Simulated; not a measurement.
```
CELL_PARAMETERS angstrom
5.45080 0.00000 0.00000
0.00000 10.22290 0.00000
-5.21827 0.00000 8.87996
ATOMIC_POSITIONS crystal
In 0.88425 0.67345 0.29355
In 0.11575 0.17345 0.20645
In 0.11575 0.32655 0.70645
In 0.88425 0.82655 0.79355
H 0.09532 0.46121 0.25222
H 0.90468 0.96121 0.24778
H 0.90468 0.53879 0.74778
H 0.09532 0.03879 0.75222
H 0.37532 0.54793 0.30187
H 0.62468 0.04793 0.19813
H 0.62468 0.45207 0.69813
H 0.37532 0.95207 0.80187
H 0.62828 0.65529 0.97698
H 0.37172 0.15529 0.52302
H 0.37172 0.34471 0.02302
H 0.62828 0.84471 0.47698
H 0.40554 0.68200 0.03069
H 0.59446 0.18200 0.46931
H 0.59446 0.31800 0.96931
H 0.40554 0.81800 0.53069
P 0.27012 0.85633 0.17605
P 0.72988 0.35633 0.32395
P 0.72988 0.14367 0.82395
P 0.27012 0.64367 0.67605
O 0.05992 0.83708 0.23451
O 0.94008 0.33708 0.26549
O 0.94008 0.16292 0.76549
O 0.05992 0.66292 0.73451
O 0.16651 0.78204 0.02514
O 0.83349 0.28204 0.47486
O 0.83349 0.21796 0.97486
O 0.16651 0.71796 0.52514
O 0.56633 0.80093 0.29446
O 0.43367 0.30093 0.20554
O 0.43367 0.19907 0.70554
O 0.56633 0.69907 0.79446
O 0.29292 0.00536 0.15307
O 0.70708 0.50536 0.34693
O 0.70708 0.99464 0.84693
O 0.29292 0.49464 0.65307
O 0.16370 0.55245 0.25178
O 0.83630 0.05245 0.24822
O 0.83630 0.44755 0.74822
O 0.16370 0.94755 0.75178
O 0.58531 0.63413 0.05739
O 0.41469 0.13413 0.44261
O 0.41469 0.36587 0.94261
O 0.58531 0.86587 0.55739
```

Space group P2₁/c; not relaxed (largest force 0.5 eV/Å); computed pressure about −3 GPa in this cell.

Theory: DFT, r2SCAN, plane-wave PAW, default files, scalar-relativistic.

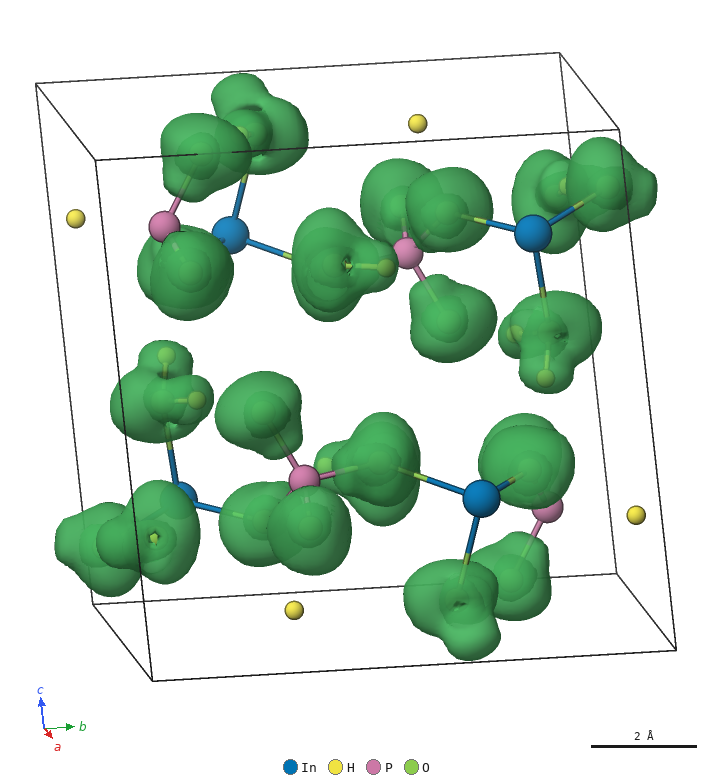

InPH₄O₆. Isosurface of the ELF at 0.75 (green), seen slightly off an axis. Only the valence region is drawn (cores and ρ < 0.01 e/Å³ removed). Sticks mark near contacts.

In a PAW calculation such maps are meaningful between the atoms, not at the nuclei.

**Identify the bonds, lone pairs and shells in this picture.**

At this value the surface marks out 16 regions on O in which the atom's valence shell and bonds are merged and eight joined regions spread over several atoms (H, O), in which their bonds and any lone pairs are merged, counted in one cell of 48 atoms. Regions shared between cells count once.

Values along some short contacts:
O–H (0.99 Å): the ELF climbs to about 0.95 towards the hydrogen, as it does in any bond to H; a covalent bond by its length. P–O (1.55 Å): the ELF peaks at about 0.85 between the atoms, as expected for a shared but strongly polarised pair.

**Metal or insulator at this level of theory?**

It is gapped, with a Kohn–Sham gap of 4.7 eV at the computed k-points (the band edges may lie off the mesh, which would make the gap smaller).

The run behind this (48 atoms in its input) took 45 s of wall time on 4 threads of Intel Xeon 6975P-C (Granite Rapids), with a peak memory of 3.9 GiB. Launch command: `dft run input.yaml --threads 4 --pin off --max-ram 8192MiB --backend cpu --events-out ev --progress --plain --runs-dir out`. The host was shared with other jobs. The program was a development build.
